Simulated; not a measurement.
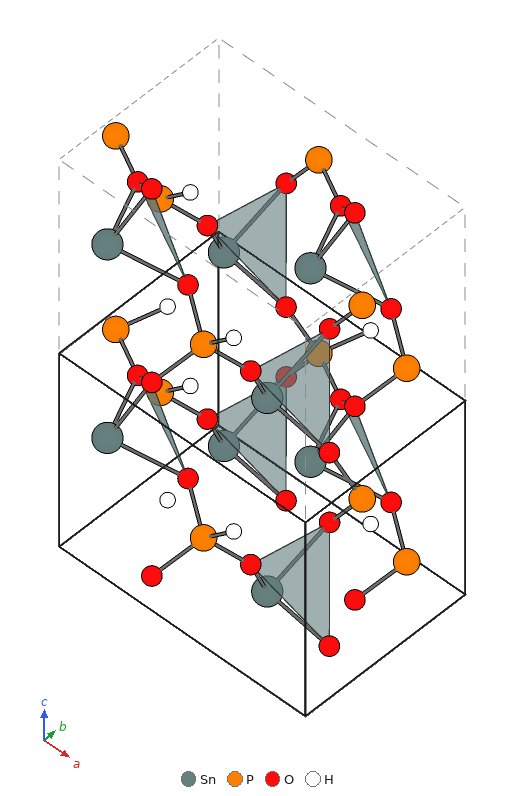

An orthographic polyhedral view of the structure, slightly off an axis. Solid lines give the conventional unit cell, repeated here 1×1×2 times. Some neighbours outside the box are added.

The composition is SnPHO$_{3}$.

How many neighbours does P have, and of what kind?

Each P has three O and one H in a distorted tetrahedral arrangement.

What is the coordination of H?

Each H has one P.

Does the bonding give isolated units, chains, sheets or a framework?

The contacts within bonding distance build SnPHO3 layers parallel to (010).

Provenance: a structure as deposited in the Crystallography Open Database; not relaxed. A calculation with the program used it as input.

At this level of theory the cell isn't at rest (force components up to 0.9 eV/Å), so its distances can differ from those at equilibrium, the more so the softer the solid.

Time and hardware: the run behind this (12 atoms in its input) took 90 s of wall time on one thread (processor not recorded). The program was a development build.
